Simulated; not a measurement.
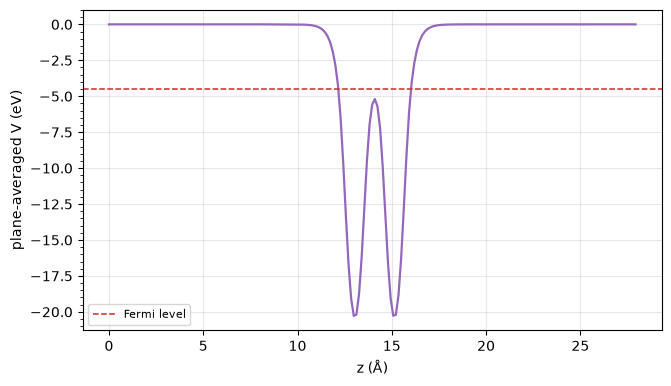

Figure 1: P. Plane average of the electrostatic potential energy of an electron across the slab.

These are results of DFT PBE+D3(BJ), scalar-relativistic, plane waves, PAW, not measurements.

In a PAW calculation such maps are meaningful between the atoms, not at the nuclei.

### How far above the Fermi level of the calculation is the vacuum level?

4.5 eV. The slab has a gap, so the Fermi level lies inside it and this isn't a work function in the metallic sense.

### How thick is the slab, and how wide the vacuum?

The outermost nuclei are 2.1 Å apart, in 2 atomic planes; the empty part of the cell is 25.9 Å wide.

Run time: the PBE+D3(BJ) relaxation behind this (4 atoms in its input) took 6 s (wall time) on 4 threads of Intel Xeon 6975P-C (Granite Rapids), with a peak memory of 0.74 GiB. The host was shared, and the program was a development build.
